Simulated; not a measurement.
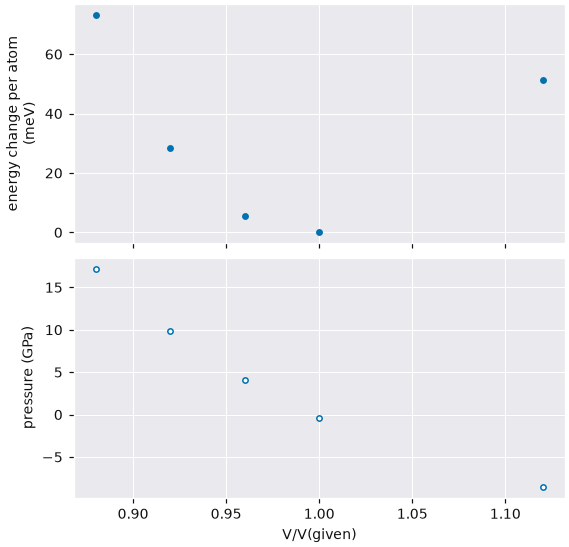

The figure shows the energy change per atom and pressure against V/V(given) for Zn, space group Fm-3m (No. 225).

Cell as given: a = 2.677 Å, b = 2.677 Å, c = 2.677 Å, α = 60.00°, β = 60.00°, γ = 60.00°; 1 atom.

Computed with an electronic-structure code: plane-wave DFT, scalar-relativistic PAW made under PBE with cores redone for the functional, no dispersion; the given relaxed cell is scaled uniformly, energy at zero smearing counts from the unscaled cell, pressure at the given Fermi-Dirac smearing is positive in compression. Level: LDA, no spin polarisation.

- wave cutoff: 420 eV
- smearing width: 0.1 eV
- k mesh: 16×16×16

V(given) is 13.56 Å³/atom.

The points at V/V(given) 1.04 and 1.08 are left out of the plot. What values does the calculation give there?

| V/V(given) | energy change per atom (meV) | pressure (GPa) |
| --- | --- | --- |
| 1.04 | 7.70 | −3.79 |
| 1.08 | 25.63 | −6.45 |

Run times: 7 timed runs behind this took 0.67 to 0.92 s of wall time each (median 0.7 s), on 2 threads (processor not recorded). The program was a development build.
